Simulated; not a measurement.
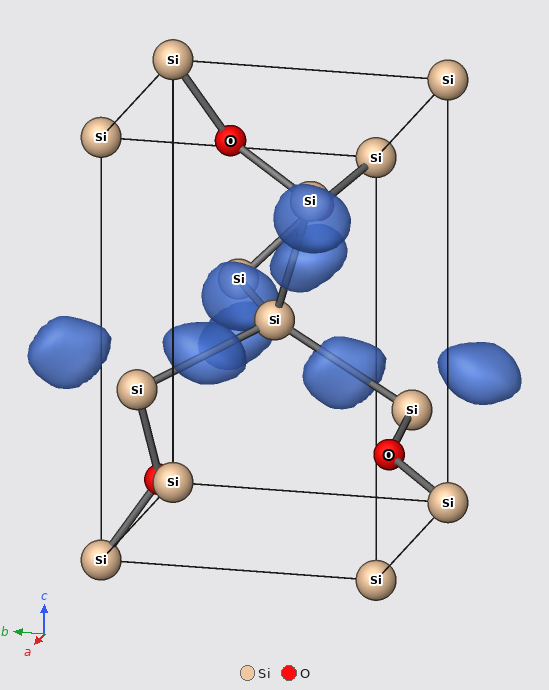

SiO. Isosurface of the electron localisation function at 0.9 (blue), seen at an oblique angle. Only the valence region is drawn (cores and ρ < 0.01 e/Å³ removed). Sticks mark near contacts.

Space group P-4; a generated structure, not necessarily the stable one.

The calculation used DFT PBE, scalar-relativistic, plane waves, PAW.

```cif
data_structure
_symmetry_space_group_name_H-M 'P 1'
_symmetry_Int_Tables_number 1
_cell_length_a 4.3520
_cell_length_b 4.3520
_cell_length_c 6.7482
_cell_angle_alpha 90.000
_cell_angle_beta 90.000
_cell_angle_gamma 90.000
_cell_volume 127.81
loop_
_atom_site_label
_atom_site_type_symbol
_atom_site_fract_x
_atom_site_fract_y
_atom_site_fract_z
_atom_site_occupancy
Si1 Si 0.00000 0.00000 0.00000 1
Si2 Si 0.00000 0.50000 0.68890 1
Si3 Si 0.50000 0.00000 0.31110 1
Si4 Si 0.50000 0.50000 0.50000 1
O1 O 0.75168 0.85110 0.15214 1
O2 O 0.14890 0.75168 0.84786 1
O3 O 0.85110 0.24832 0.84786 1
O4 O 0.24832 0.14890 0.15214 1
```

> Where are the electrons localised?

At this value the surface marks out four regions between bonded Si–Si atoms (shared pairs), counted in one cell of 8 atoms. Regions shared between cells count once.

Values along some short contacts:
Si–O (1.63 Å): the ELF peaks at about 0.85 between the atoms (a short, strongly polar bond). Si–Si (2.52 Å): the ELF peaks at about 0.95 between the atoms; a shared electron pair.

> Which way does charge flow, and how much by Bader's partition?

Electrons move from Si towards O. Bader charges: Si +0.07 to +3.27 and O −1.64 e.

> Metal or insulator at this level of theory?

It is gapped, with a Kohn–Sham gap of 1.8 eV at the computed k-points (the band edges may lie off the mesh, which would make the gap smaller).

Cost: the PBE single point behind this (8 atoms in its input) took 3 min of wall time on one thread of Arm Neoverse V2, with a peak memory of 0.56 GiB. The command was `dft run input.yaml --threads 1 --pin off --max-ram 2560MiB --backend cpu --events-out ev --progress --plain --runs-dir out`. The host was shared with other jobs. The program was a development build.
